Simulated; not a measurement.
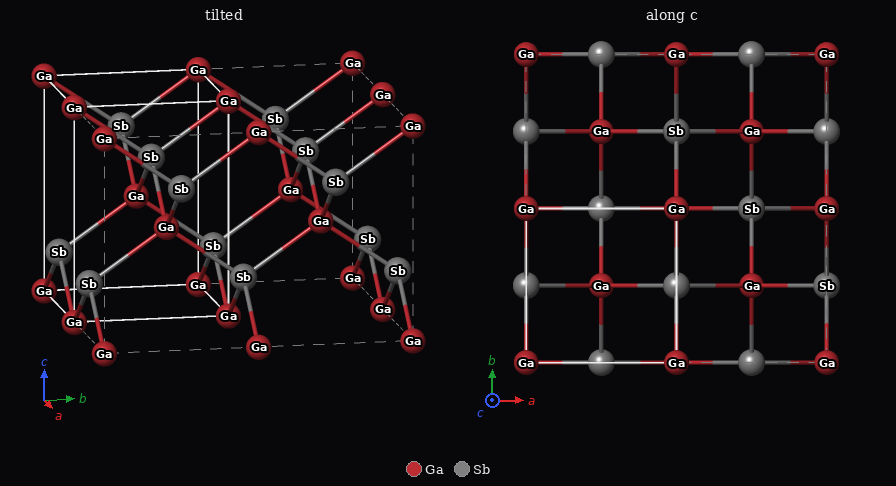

The image is a ball-and-stick drawing of a crystal, viewed slightly off an axis and along the c axis. The conventional unit cell (solid box) is repeated to 2×2×1 cells.

GaSb, space group Imm2 (No. 44), a = 4.28 Å, b = 4.39 Å, c = 6.13 Å, α = 90.00°, β = 90.00°, γ = 90.00°.

Method used: DFT, r2SCAN, plane waves, PAW. It ran with a 500 eV plane-wave basis, k-points about 0.22 Å⁻¹ apart, Fermi-Dirac smearing of 0.02 eV, no spin polarisation.

Classify it as metallic or gapped, with the value.

Answer. A semiconductor at this level, with a gap of 0.31 eV, direct.

What is the pressure at this volume?

Answer. The computed pressure is 0.0 GPa, close to zero. The stress isn't hydrostatic: its largest component is 1.1 GPa in size.

Starting structure: a structure type filled with these elements by a generator (whether the compound takes this form wasn't checked). The cell was then strained or its atoms displaced on purpose. It was run through an electronic-structure code as a DFT input.

The r2SCAN single point behind this (2 atoms in its input) needed 13 s of wall time on 2 threads (processor not recorded). The program was a development build.
